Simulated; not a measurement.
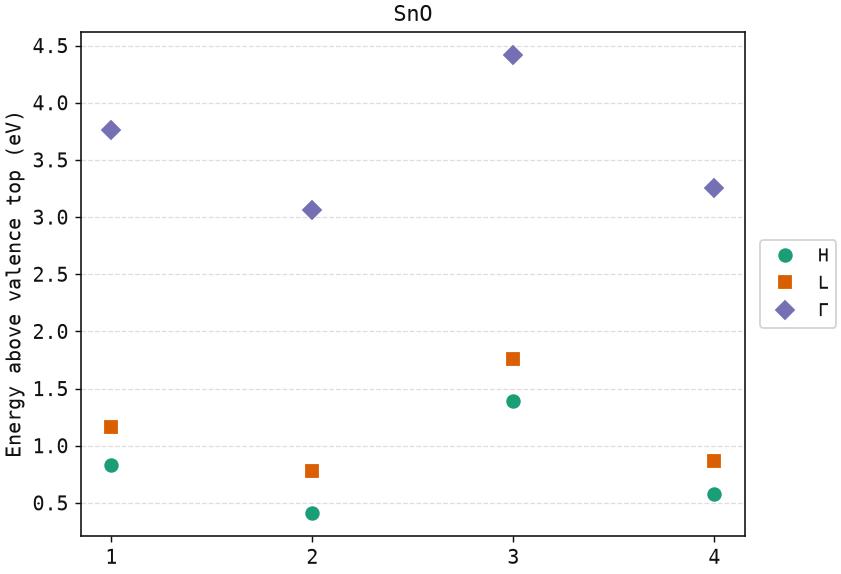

Lowest conduction level at each named k point, counted from the valence-band top at H, by several methods on one cell of SnO, space group P6_3/mmc (No. 194), 4 atoms in the cell, relaxed with r2SCAN; a = 4.125 Å, c = 5.185 Å (hexagonal axes). All runs are without spin-orbit coupling and carry no moments.

Question: Which column is which method? They are r2SCAN, PBE, PBE0 and HSE06.

Answer: 1 is HSE06; 2 is PBE; 3 is PBE0; 4 is r2SCAN.

```
method  program  H (eV)  L (eV)  Γ (eV)
   PBE  unnamed    0.41    0.78    3.06
r2SCAN  unnamed    0.58    0.87    3.25
 HSE06  unnamed    0.83    1.16    3.76
  PBE0  unnamed    1.39    1.76    4.42
```

Question: Does PBE0 shift these levels rigidly from PBE?

Answer: The shifts are +0.98 eV at H, +0.98 eV at L and +1.36 eV at Γ, and at points that aren't plotted +1.25 eV (A), +1.03 eV (M) and +1.20 eV (K): over the named points that both runs hold, a spread of 0.38 eV on a mean of 1.13 eV, so one shift describes them only roughly.

Settings. PBE: built-in PAW set, 12×12×6 k mesh, 420 eV cutoff, Fermi-Dirac smearing of 0.02 eV. r2SCAN: built-in PAW set, 12×12×6 k mesh, 500 eV cutoff, fixed occupations. HSE06: built-in PAW set, 6×6×4 k mesh, 420 eV cutoff, fixed occupations. PBE0: built-in PAW set, 6×6×4 k mesh, 420 eV cutoff, fixed occupations.

These are four of the 9 methods that were run on this cell. The usual form of SnO is litharge (tetragonal). r2SCAN, HSE06 and PBE0: the PAW data sets were made with another functional. LDA, GGA and most meta-GGA functionals understate gaps. HSE06 and PBE0: the k mesh is thin for exact exchange.

Wall time of the runs with 4 atoms in the input: PBE band structure, 6.9 s; r2SCAN single point, 11 s; HSE06 single point, 2.4 min; PBE0 single point, 2.6 min. They ran on 2 threads (processor not recorded). The times give a sense of scale, and aren't a controlled comparison. The program was a development build.
